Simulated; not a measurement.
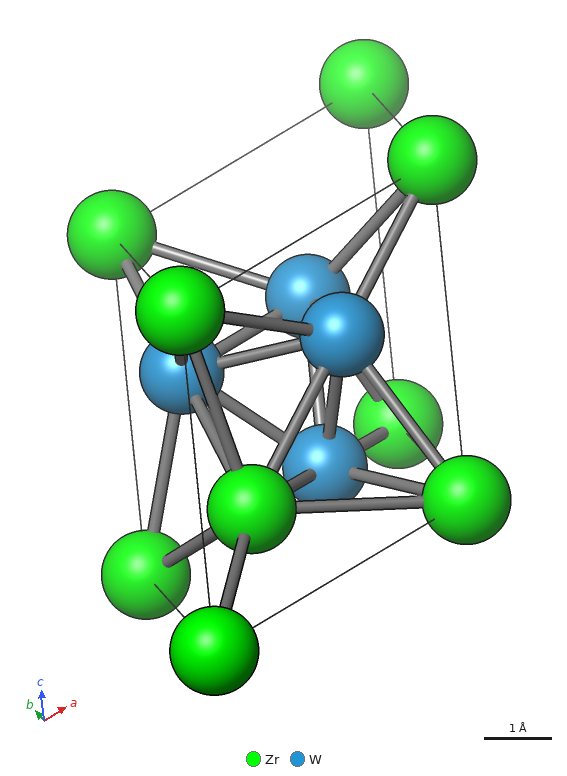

The figure gives a ball-and-stick picture of the atoms, viewed slightly off an axis. The lines enclose the simulation cell; boundary atoms appear with their images.

```xyz
6
Lattice="0.0000 3.7747 3.7747 3.7747 0.0000 3.7747 3.7747 3.7747 0.0000" Properties=species:S:1:pos:R:3 pbc="T T T"
Zr    0.0000    0.0000    0.0000
Zr    1.8874    1.8874    1.8874
W     4.7184    4.7184    4.7184
W     4.7184    2.8310    2.8310
W     2.8310    2.8310    4.7184
W     2.8310    4.7184    2.8310
```

Electronic-structure method: unnamed code, DFT, PAW plane waves, LDA. Parameters: wavefunction cutoff 420 eV, an 8×8×8 grid in reciprocal space, cold smearing of 0.24 eV, no spin polarisation.

### How charged are the atoms, by the Bader scheme?

Zr +1.29 e; W -0.65 e.

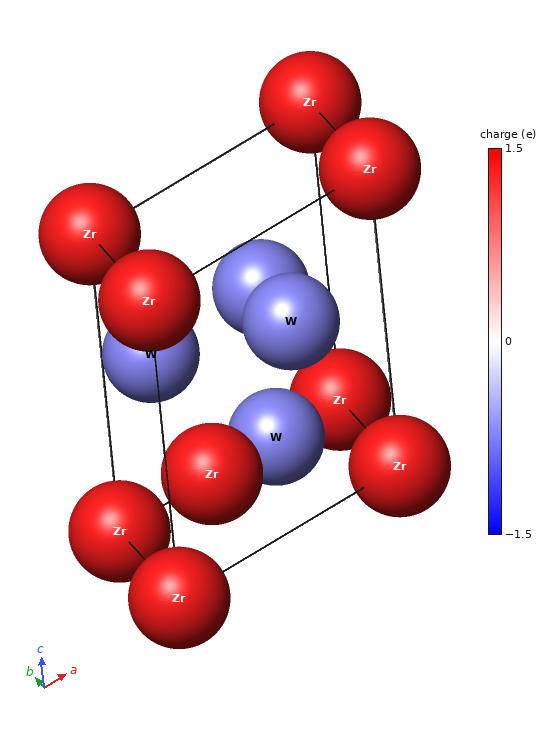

The atoms coloured by those charges.

The structure is a generated cell, made by putting these elements into a known structure type (the compound may or may not exist in this form); no relaxation was done. It was run through an electronic-structure code as a DFT input.

Cost: the run behind this (6 atoms in its input) took 65 s of wall time on one thread (processor not recorded). The program was a development build.
